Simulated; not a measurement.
A structure file:

```
As
1.0
     3.68818    0.00000    0.00000
     0.00000   17.65792    0.00000
     0.00000    0.00000    5.05777
As
8
Direct
  0.00000 0.93293 0.91699
  0.50000 0.93293 0.58301
  0.50000 0.56707 0.08301
  0.00000 0.56707 0.41699
  0.50000 0.43293 0.91699
  0.00000 0.43293 0.58301
  0.00000 0.06707 0.08301
  0.50000 0.06707 0.41699
```

Question: Characterise the structure given above.

Answer: The element is arsenic. It takes space group Cmce (No. 64) on a base-centred orthorhombic lattice. The cell holds eight atoms. Each As atom has three As in a trigonal pyramidal arrangement at 2.50 to 2.51 Å around it. The bonds build As layers parallel to (010).

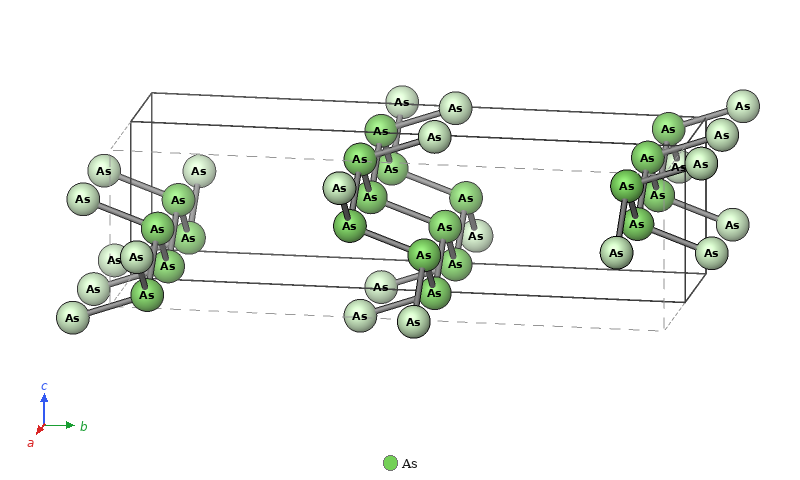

Drawn in the ball-and-stick manner and seen slightly off an axis. The conventional unit cell (solid box) is repeated to 2×1×1 cells. Outside the box, the atoms bonded to those within are drawn, in fainter colours. Colours: arsenic green.

Starting structure: a structure as deposited in the Crystallography Open Database. Earlier steps of the study may have refined or changed the cell and positions. It was run through an electronic-structure code as a DFT input.

The BLYP equation of state behind this (4 atoms in its input) took 27 s of wall time on 2 threads of Arm Neoverse N1. The host was shared with other jobs. The program was a development build.
